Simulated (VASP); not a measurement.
System: antifluorite-type Mg2Si, space group Fm-3m (No. 225), 3 atoms in the primitive cell.

```cif
data_structure
_symmetry_space_group_name_H-M 'Fm-3m'
_symmetry_Int_Tables_number 225
_cell_length_a 6.3242
_cell_length_b 6.3242
_cell_length_c 6.3242
_cell_angle_alpha 90.000
_cell_angle_beta 90.000
_cell_angle_gamma 90.000
_cell_volume 252.94
loop_
_atom_site_label
_atom_site_type_symbol
_atom_site_symmetry_multiplicity
_atom_site_Wyckoff_symbol
_atom_site_fract_x
_atom_site_fract_y
_atom_site_fract_z
_atom_site_occupancy
Si1 Si 4 a 0.00000 0.00000 0.00000 1
Mg1 Mg 8 c 0.25000 0.75000 0.75000 1
```

Level of theory: PBEsol, VASP PAW PBE potentials, release 64 (Si, Mg), no spin polarisation, no spin-orbit coupling, 8×8×8 k mesh, 520 eV cutoff, Gaussian smearing of 0.02 eV; code VASP 6.6.1.

Predict the main features of the band structure. The path is Γ–X–W–K–Γ–L–U–W–L–K|U–X.

The material is gapped. The gap along this path is 0.11 eV and indirect, from the valence-band top at Γ to the conduction-band bottom at X; the smallest direct gap is 1.89 eV, at Γ. Three bands meet at the valence-band top at Γ: it is triply degenerate (spin aside). The top valence band spans 2.7 eV and the lowest conduction band 2.5 eV. The direct gaps are 1.99 eV at L, 1.89 eV at Γ and 2.08 eV at X.

The PAW data sets were made with another functional. LDA, GGA and most meta-GGA functionals understate gaps. The cell was built by a generator and needn't be a form met in nature.

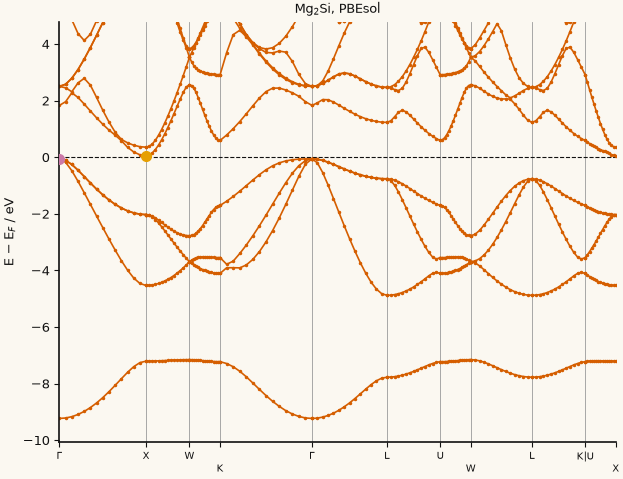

Band structure. Energies are counted from the Fermi level.

Cost: the PBEsol band structure behind this (3 atoms in its input) needed 29 s on one MPI rank of Intel Xeon 6975P-C (Granite Rapids). Launch command: `mpirun -np 1 vasp_std > vasp.out`. The host was shared with other jobs.
